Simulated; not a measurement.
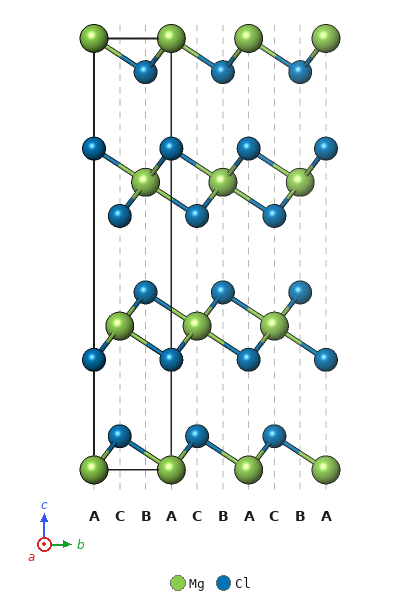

The picture looks along a close-packed row of the hexagonal mesh; c points upwards. The dashed lines mark the three columns A (0, 0), B (1/3, 2/3) and C (2/3, 1/3). The sequence starts with the first layer at or above the cell's origin.

MgCl₂: the input geometry of an electronic-structure calculation (not necessarily at equilibrium); the starting structure was generated, so it need not be a known form of this composition.

Q: Give the sequence of layers in one repeat, with element and column.

A: Mg(A) – Cl(C) – Cl(A) – Mg(C) – Cl(B) – Cl(C) – Mg(B) – Cl(A) – Cl(B) (nine layers in 17.51 Å).

Q: How are the Cl layers alone stacked?

A: Cl layers alone: CABCAB, the cubic close-packed type.

Q: Which positions between or in the Cl layers do the other atoms fill?

A: Mg: three octahedral sites in each hexagonal cell. Three of the six gaps between Cl layers are empty, 3.10 Å wide.

Q: What short polytype symbol fits?

A: Polytype symbol 3R, the symbol of a layered MX2 polytype (number of slabs in the repeat and lattice).

Heights of the layers:

```json
{"layer": "1", "atoms (column)": "Mg(A)", "height (Å)": "0.00", "to next (Å)": "1.37"}
{"layer": "2", "atoms (column)": "Cl(C)", "height (Å)": "1.37", "to next (Å)": "3.10"}
{"layer": "3", "atoms (column)": "Cl(A)", "height (Å)": "4.47", "to next (Å)": "1.37"}
{"layer": "4", "atoms (column)": "Mg(C)", "height (Å)": "5.84", "to next (Å)": "1.37"}
{"layer": "5", "atoms (column)": "Cl(B)", "height (Å)": "7.21", "to next (Å)": "3.10"}
{"layer": "6", "atoms (column)": "Cl(C)", "height (Å)": "10.31", "to next (Å)": "1.37"}
{"layer": "7", "atoms (column)": "Mg(B)", "height (Å)": "11.68", "to next (Å)": "1.37"}
{"layer": "8", "atoms (column)": "Cl(A)", "height (Å)": "13.04", "to next (Å)": "3.10"}
{"layer": "9", "atoms (column)": "Cl(B)", "height (Å)": "16.15", "to next (Å)": "1.37"}
```

Time and hardware: the HSE06 single point behind this (3 atoms in its input) needed 19 s of wall time on 4 threads (processor not recorded). Launch command: `dft run input.yaml --threads 4 --pin off --max-ram 3686MiB --backend cpu --events-out ev --progress --plain --runs-dir out`. The program was a development build.
